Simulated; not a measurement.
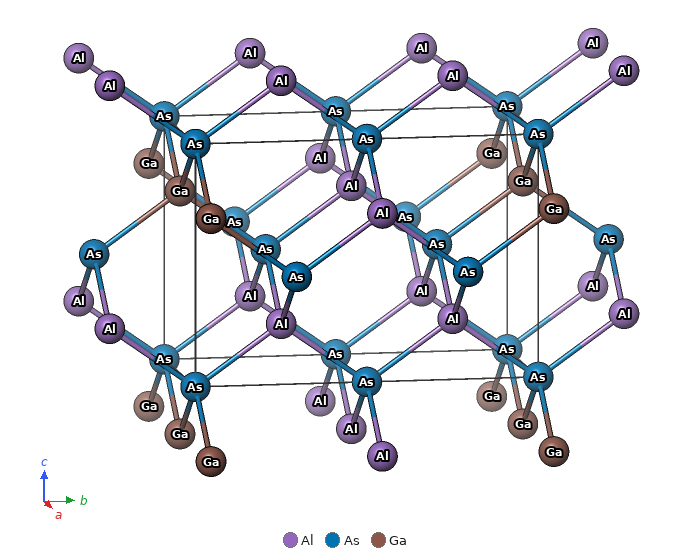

The image is a ball-and-stick drawing of a crystal, viewed slightly off an axis. The edges of the conventional unit cell are marked. The bonded neighbours beyond the faces are included.

Al$_{3}$GaAs$_{4}$, space group Pmm2 (No. 25), a = 4.016 Å, b = 8.028 Å, c = 5.671 Å, α = 90.00°, β = 90.00°, γ = 90.00°. The structure comes from a structure type filled with these elements by a generator (whether the compound takes this form wasn't checked). Earlier steps of the study may have refined or changed the cell and positions. It was run through an electronic-structure code as a DFT input.

This one geometry was computed with an electronic-structure code (DFT, plane waves, PAW) at five levels of theory: PBE0, PBE, PBE with spin-orbit coupling, HSE06 and r2SCAN. It was relaxed beforehand with r2SCAN.

Q: Which level gives the highest pressure at this volume, and what does that say about its equilibrium volume?

A: Highest: PBE (2.1 GPa) and PBE with spin-orbit coupling (2.1 GPa), which points to the largest equilibrium volume. Lowest, with the smallest volume: PBE0 (0.2 GPa), HSE06 (0.4 GPa) and r2SCAN (0.0 GPa). Levels within 0.5 GPa of each other can't be told apart.

Q: How does the band gap change with the level of theory?

A: PBE with spin-orbit coupling: a gap of 1.35 eV, indirect, though the smallest direct gap is only 8 meV larger; PBE: a gap of 1.45 eV, indirect, though the smallest direct gap is only 6 meV larger; r2SCAN: a gap of 1.80 eV, indirect, though the smallest direct gap is only 1 meV larger; HSE06: a gap of 2.08 eV, indirect, though the smallest direct gap is only 10 meV larger; PBE0: a gap of 2.72 eV, indirect.

Q: Collect the results in a table.

A:
| level | cutoff (eV) | k-mesh of the run's cell | gap (eV) | pressure (GPa) |
| --- | --- | --- | --- | --- |
| PBE0 | 420 | 4×2×4 | 2.72 | 0.2 |
| PBE | 420 | 6×4×4 | 1.45 | 2.1 |
| PBE with spin-orbit coupling | 420 | 6×4×4 | 1.35 | 2.1 |
| HSE06 | 420 | 4×2×4 | 2.08 | 0.4 |
| r2SCAN | 500 | 6×4×4 | 1.80 | 0.0 |

Gaps are taken on the k-mesh, the band path or extra points of each run.

Cost: 5 timed runs behind this (inputs of 8 atoms) took 11 to 80 s of wall time each (median 29 s), on 2 threads of AMD EPYC 7R13 (Zen 3), plus one NVIDIA H100 GPU for 3 of the runs. Of these: r2SCAN single point, 26 s on 2 threads; PBE band structure, 29 s on 2 threads; PBE0 single point, 55 s on one NVIDIA H100 GPU, with 2 threads; HSE06 single point, 80 s on one NVIDIA H100 GPU, with 2 threads. This isn't a like-for-like benchmark. The hosts were shared, so the times are rough. The program was a development build.
